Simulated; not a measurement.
**Band-structure calculation, with input and output: ZrW2 (part 1 of 2)**

System: ZrW2 (Fd-3m, 6 atoms in the cell).
Method: DFT, PBE, all-electron LAPW, scalar-relativistic, no spin polarisation.

Figures and captions count atoms from 1; the log counts them from 0 in places.

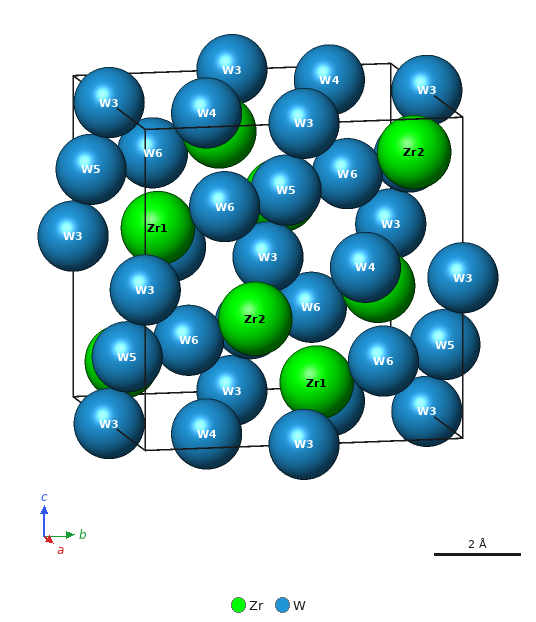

Figure 1. The input geometry (spheres-only view of the cell 4 times as large as that of the calculation, set on its symmetry axes, seen slightly off an axis; atoms are numbered from 1 in the order of the input).

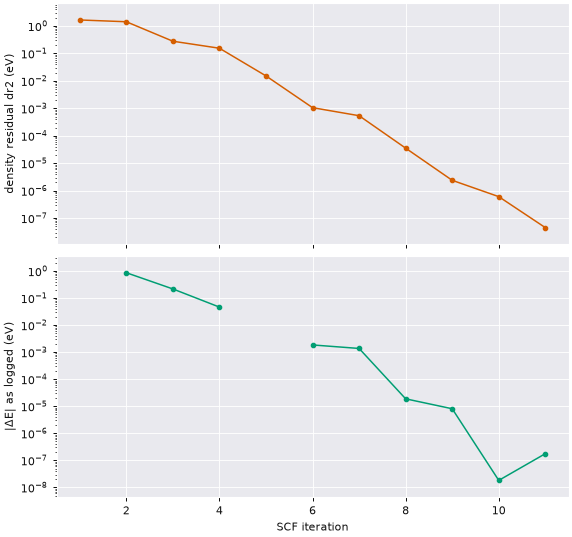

Figure 2. Convergence of the self-consistent field: density residual dr2 and size of the energy change against the SCF iteration. The residual falls at every step.

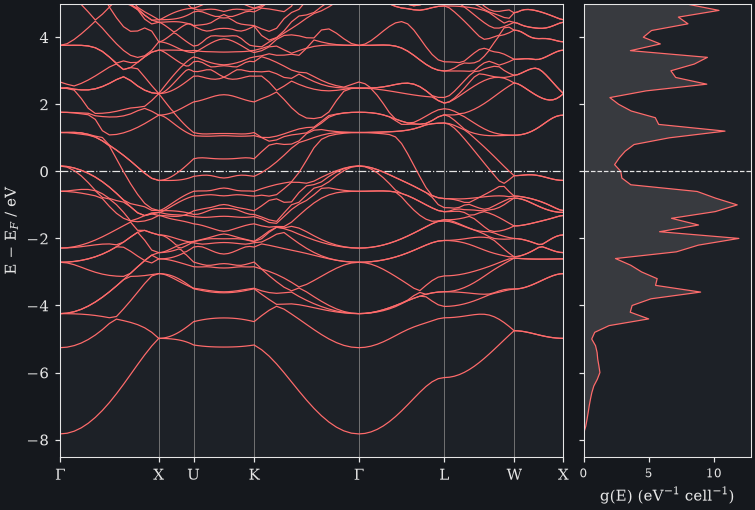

Figure 3. Band structure along Γ–X–U–K–Γ–L–W–X and density of states, with energies from the Fermi level. Bands cross the Fermi level: a metal at this level of theory.

These pictures come from the run below.

Input file
```yaml
crystal:
  lattice:
    - [0.0, 3.827089004, 3.827089004]
    - [3.827089004, 0.0, 3.827089004]
    - [3.827089004, 3.827089004, 0.0]
  atoms:
    - { symbol: Zr, position: [0.125, 0.125, 0.125] }
    - { symbol: Zr, position: [-0.125, -0.125, -0.125] }
    - { symbol: W, position: [0.5, 0.5, 0.5] }
    - { symbol: W, position: [0.5, 0.5, 0.0] }
    - { symbol: W, position: [0.5, 0.0, 0.5] }
    - { symbol: W, position: [0.0, 0.5, 0.5] }
kpoints:
  mp_grid: { grid: [8, 8, 8] }
  band_path:
    path:
      - [0.0, 0.0, 0.0]
      - [0.5, 0.0, 0.5]
      - [0.625, 0.25, 0.625]
      - [0.375, 0.375, 0.75]
      - [0.0, 0.0, 0.0]
      - [0.5, 0.5, 0.5]
      - [0.5, 0.25, 0.75]
      - [0.5, 0.0, 0.5]
    npoints: 14
scf:
  occupations: { method: fermi_dirac, width: 0.05 }
hamiltonian:
  xc: pbe
  pseudopotentials: { kind: all_electron, lapw: { basis_error: 0.001 } }
output:
  forces: true
  stress: true
  eigenvalues: true
  populations: true
  dos: { projected: true, de: 0.2, e_range: [-14, 8] }
```

Launch command:
```bash
dft run input.yaml --threads 2 --pin off --max-ram 5120MiB --backend cpu --events-out ev --progress --plain --runs-dir out
```

What the program printed
```
Zr: projections on atomic orbitals take those of the free atom 1s2 2s2 2p6 3s2 3p6 3d10 4s2 4p6 4d2 5s2, of charge +0.00 (hamiltonian.pseudopotentials.projection_atoms)
W: projections on atomic orbitals take those of the free atom 1s2 2s2 2p6 3s2 3p6 3d10 4s2 4p6 4d10 4f14 5s2 5p6 5d4 6s2, of charge +0.00 (hamiltonian.pseudopotentials.projection_atoms)
LAPW: plane waves up to 8.812 Å⁻¹, error target 1.0e-3 eV per atom; small_component_spin mean_spin; Zr in spheres of 1.353 Å, 30 of its electrons in bands, Dirac shells []; W in spheres of 1.353 Å, 44 of its electrons in bands, Dirac shells [] (how accurate: hamiltonian.pseudopotentials.lapw.basis_error, Limitations)
Engine: dft, aarch64-unknown-linux-gnu
Pseudopotentials: kind: all_electron
Pseudopotential: Zr, LAPW, valence charge 30, lapw/all_electron/scalar/gaussian/Zr, Koelling and Harmon's equation, gaussian nucleus
Pseudopotential: W, LAPW, valence charge 44, lapw/all_electron/scalar/gaussian/W, Koelling and Harmon's equation, gaussian nucleus
Functional definition: PBE
  parameter kappa = 0.804
  parameter beta = 0.06672455060314922
  exchange = pbe_x(kappa = kappa, mu = beta*pi^2/3)
  correlation = pbe_c(beta = beta)
Crystal: 6 atoms, lattice volume = 112.108 Å³
Basis set: ecut = 295.87534103560137 eV, 1291 PW (Γ), exchange–correlation at level 2
Bands: 142, of which v1, the nominal top of the filled ones, is band 118 counted from 1 (117 counted from 0)
Symmetry: 48 space group operations
Space group: Fd-3m (ITA 227), of the structure as read, at distance tolerance 4.8e-5 Å
k-points: 29 of 512
Non-local potential: Zr, projectors of the file, none
Non-local potential: W, projectors of the file, none
Initial density: superposition of atomic densities (chi_scale 0.1, normalization cell, long waves kept (reshape's long-wave potential 0.00 eV rms))
Initial wavefunctions: plane waves of lowest kinetic energy (no species holds an atomic orbital)
Functional: x = pbe(κ = 0.804, μ = 0.2195149727645171), c = pbe(β = 0.06672455060314922)
iter 1 solved again at ethr=7.03e-4 eV; its pass at ethr=1.00e-1 eV (dr2=1.66e0 eV) is discarded
SCF iter   1: F=—  HF=-1952665.139761 eV  |F-HF|=—  |Δ(HF+E_count)|=         —  Δρ=3.54e-2  dr2=1.66e0  ethr=7.03e-4  ⟨swp⟩=2.0  Hψ=24448  notcnv=0
preconditioner: auto → Kerker (q_TF=auto, 3.089 Å⁻¹)  [metal: Δε(μ)=0.035 eV  Ē_g=27.412 eV  σ=0.050 eV  W_gap=0.17  n_scr=58 (ndim 8)  ℏωp=39.1 eV  f_vac=0.000  D(μ)=3.61/eV (n_scr^D=26)]
SCF iter   2: F=—  HF=-1952664.267741 eV  |F-HF|=—  |Δ(HF+E_count)|=   8.72e-1  Δρ=2.31e-2  dr2=1.43e0  ethr=7.03e-4  ⟨swp⟩=2.1  Hψ=12907  notcnv=0
SCF iter   3: F=—  HF=-1952664.049224 eV  |F-HF|=—  |Δ(HF+E_count)|=   2.19e-1  Δρ=1.32e-2  dr2=2.79e-1  ethr=6.07e-4  ⟨swp⟩=2.1  Hψ=11550  notcnv=0
SCF iter   4: F=—  HF=-1952664.002492 eV  |F-HF|=—  |Δ(HF+E_count)|=   4.67e-2  Δρ=7.60e-3  dr2=1.55e-1  ethr=1.18e-4  ⟨swp⟩=2.0  Hψ=12128  notcnv=0
iter 5 solved again at ethr=6.44e-6 eV; its pass at ethr=6.58e-5 eV (dr2=1.52e-2 eV) is discarded
SCF iter   5: F=—  HF=-1952663.994408 eV  |F-HF|=—  |Δ(HF+E_count)|=         —  Δρ=2.31e-3  dr2=1.52e-2  ethr=6.44e-6  ⟨swp⟩=2.0  Hψ=20368  notcnv=0
the basis was enlarged: its passes take 393.8 KiB over the memory plan, 2 of 2 planned eigensolver slots
SCF iter   6: F=—  HF=-1952663.992543 eV  |F-HF|=—  |Δ(HF+E_count)|=   1.86e-3  Δρ=8.72e-4  dr2=1.06e-3  ethr=6.44e-6  ⟨swp⟩=2.0  Hψ=12222  notcnv=0
SCF iter   7: F=—  HF=-1952663.991163 eV  |F-HF|=—  |Δ(HF+E_count)|=   1.38e-3  Δρ=6.25e-4  dr2=5.40e-4  ethr=4.48e-7  ⟨swp⟩=2.0  Hψ=12222  notcnv=0
SCF iter   8: F=—  HF=-1952663.991144 eV  |F-HF|=—  |Δ(HF+E_count)|=   1.89e-5  Δρ=1.51e-4  dr2=3.55e-5  ethr=2.29e-7  ⟨swp⟩=2.0  Hψ=12222  notcnv=0
SCF iter   9: F=—  HF=-1952663.991136 eV  |F-HF|=—  |Δ(HF+E_count)|=   8.12e-6  Δρ=3.28e-5  dr2=2.39e-6  ethr=1.50e-8  ⟨swp⟩=2.0  Hψ=12222  notcnv=0
SCF iter  10: F=—  HF=-1952663.991136 eV  |F-HF|=—  |Δ(HF+E_count)|=   1.82e-8  Δρ=1.61e-5  dr2=6.08e-7  ethr=1.01e-9  ⟨swp⟩=2.0  Hψ=12222  notcnv=0
SCF iter  11: F=-1952663.991136 eV  HF=-1952663.991136 eV  |F-HF|=1.86e-8  |Δ(HF+E_count)|=   1.77e-7  Δρ=5.22e-6  dr2=4.52e-8  ethr=2.57e-10  ⟨swp⟩=2.0  Hψ=12222  notcnv=0
SCF 1 converged in 11 iterations: F = -1952663.991136 eV  dr2 = 4.52e-8
NSCF: frozen V_eff on 99 k-points
SCF converged after 11 iterations
Free energy (F): -1952663.991136 eV
Harris-Foulkes:  -1952663.991136 eV  (|F-HF|=1.86e-8)
Internal energy: -1952663.968889 eV  (E = F + TS)
E sigma→0 (E₀):  -1952663.980013 eV
Entropy (-TS):   -0.022246 eV (-3.708 meV/atom)
Fermi energy:    22.395386 eV
--- Per-component energies (eV) ---
  E_band       = -26352.372568
  E_kinetic    = 2169836.431537
  E_xc         = -41553.211333
  E_electrostatic = -4080947.189094  (all electrons and nuclei)
  E_smearing   = -0.022246  (= −TS)
  E_closure    = 0.000000  (closes the sum)
  E_atoms      = -1952602.777572  (free atoms, spherical and without spin; not in F)
  Σ components = -1952663.991136   (vs F -1952663.991136, Δ=0.00e0)
  Basis errors (estimates in eV, not in F): energy 2.3e-4 per atom: plane waves 2.0e-4 (1.1e-4 summed), levels above the bands 9.9e-100, relativity 8.4e-8, radial functions 3.0e-5, core shells 3.7e-8; eigenvalues (radial functions only) 1.5e-6; not estimated: angular momenta, meshes, grids; target (lapw.basis_error) 1.0e-3; muffin-tin radii Zr 1.353 Å, W 1.353 Å
--- Forces (eV/Å), atoms counted from 1 ---
  atom   1  Zr    -0.00000000    -0.00000000    -0.00000000
  atom   2  Zr     0.00000000    -0.00000000     0.00000000
  atom   3  W      0.00000000    -0.00000000     0.00000000
  atom   4  W      0.00000000    -0.00000000    -0.00000000
  atom   5  W      0.00000000    -0.00000000     0.00000000
  atom   6  W     -0.00000000    -0.00000000    -0.00000000
  max |Σ_I F_I| component: 1.16e-17 eV/Å
--- Stress (GPa, compression-positive) ---
        0.025490      -0.000000      -0.000000
       -0.000000       0.025490      -0.000000
       -0.000000      -0.000000       0.025490
  P = ⅓ Tr σ = 0.0255 GPa (0.255 kbar)
--- Band table (eV; the first three rows and the last of 29) ---
  k-point 0: bands = ["-395.0113", "-395.0113", "-395.0113", "-395.0113", "-395.0110", "-395.0110", "-395.0110", "-395.0110", "-395.0110", "-395.0110", "-395.0110", "-395.0110", "-376.0120", "-376.0120", "-288.8928", "-288.8928", "-288.8928", "-288.8928", "-288.8928", "-288.8928", "-210.0778", "-210.0778", "-210.0778", "-210.0778", "-210.0765", "-210.0765", "-210.0765", "-210.0765", "-210.0765", "-210.0765", "-210.0765", "-210.0765", "-210.0549", "-210.0549", "-210.0549", "-210.0549", "-210.0549", "-210.0548", "-210.0548", "-210.0548", "-146.0537", "-146.0537", "-146.0537", "-146.0537", "-146.0537", "-146.0537", "-146.0508", "-146.0508", "-146.0508", "-146.0508", "-51.0629", "-50.9244", "-50.9244", "-50.9244", "-25.9831", "-25.9212", "-16.3083", "-15.6297", "-15.6297", "-15.6297", "-15.4201", "-15.4201", "-14.8809", "-14.8809", "-14.8809", "-14.6898", "-14.6898", "-14.6898", "-5.2755", "-5.2607", "-5.2607", "-5.2607", "-5.2596", "-5.2596", "-5.2505", "-5.2505", "-5.2505", "-5.2456", "-5.2441", "-5.2441", "-5.2441", "-5.2368", "-5.2368", "-5.2368", "-5.2317", "-5.2213", "-5.2213", "-5.2197", "-5.2197", "-5.2197", "-5.2169", "-5.2169", "-5.2169", "-5.1963", "-5.1963", "-5.1963", "-4.0888", "-4.0888", "-4.0888", "-3.8798", "-3.8798", "-3.8798", "14.5654", "17.1372", "18.1526", "18.1526", "18.1526", "19.6844", "19.6844", "19.6844", "20.1075", "20.1075", "21.8014", "21.8014", "22.5555", "22.5555", "22.5555", "23.5539", "23.5539", "23.5539", "24.1580", "24.1580", "24.8772", "24.8772", "24.8772", "25.0596", "26.1515", "26.1515", "26.1515", "27.7515", "27.7515", "29.0488", "29.0488", "29.0488", "29.5532", "29.5532", "29.5532", "30.2739", "30.7857", "33.3189", "33.3189", "33.7959"]
  k-point 1: bands = ["-395.0113", "-395.0113", "-395.0113", "-395.0113", "-395.0110", "-395.0110", "-395.0110", "-395.0110", "-395.0110", "-395.0110", "-395.0110", "-395.0110", "-376.0120", "-376.0120", "-288.8928", "-288.8928", "-288.8928", "-288.8928", "-288.8928", "-288.8928", "-210.0778", "-210.0778", "-210.0778", "-210.0778", "-210.0765", "-210.0765", "-210.0765", "-210.0765", "-210.0765", "-210.0765", "-210.0765", "-210.0765", "-210.0549", "-210.0549", "-210.0549", "-210.0549", "-210.0549", "-210.0548", "-210.0548", "-210.0548", "-146.0537", "-146.0537", "-146.0537", "-146.0537", "-146.0537", "-146.0537", "-146.0508", "-146.0508", "-146.0508", "-146.0508", "-51.0590", "-50.9283", "-50.9244", "-50.9244", "-25.9815", "-25.9230", "-16.2729", "-15.6192", "-15.6133", "-15.6133", "-15.4117", "-15.4117", "-14.9009", "-14.9009", "-14.8809", "-14.7433", "-14.6970", "-14.6970", "-5.2746", "-5.2606", "-5.2600", "-5.2600", "-5.2585", "-5.2585", "-5.2506", "-5.2501", "-5.2501", "-5.2453", "-5.2440", "-5.2440", "-5.2436", "-5.2375", "-5.2364", "-5.2364", "-5.2320", "-5.2220", "-5.2220", "-5.2204", "-5.2204", "-5.2198", "-5.2182", "-5.2170", "-5.2170", "-5.1983", "-5.1983", "-5.1963", "-4.0900", "-4.0900", "-4.0841", "-3.8861", "-3.8779", "-3.8779", "14.7484", "17.2732", "18.2203", "18.2417", "18.2417", "19.5198", "19.7372", "19.7372", "20.1778", "20.1778", "21.8116", "21.8116", "22.2844", "22.4140", "22.4140", "23.5238", "23.5669", "23.5669", "24.1013", "24.1013", "24.5457", "24.8338", "24.9022", "24.9022", "26.1622", "26.1622", "26.5054", "27.5369", "27.5369", "28.3933", "28.3933", "28.9512", "29.0486", "29.9532", "29.9532", "30.3224", "31.0316", "32.7175", "32.7175", "33.8361"]
```

The run behind this (6 atoms in its input) took 3.9 min on 2 threads of Arm Neoverse V1, with a peak memory of 1.2 GiB. The host was shared, and the program was a development build.
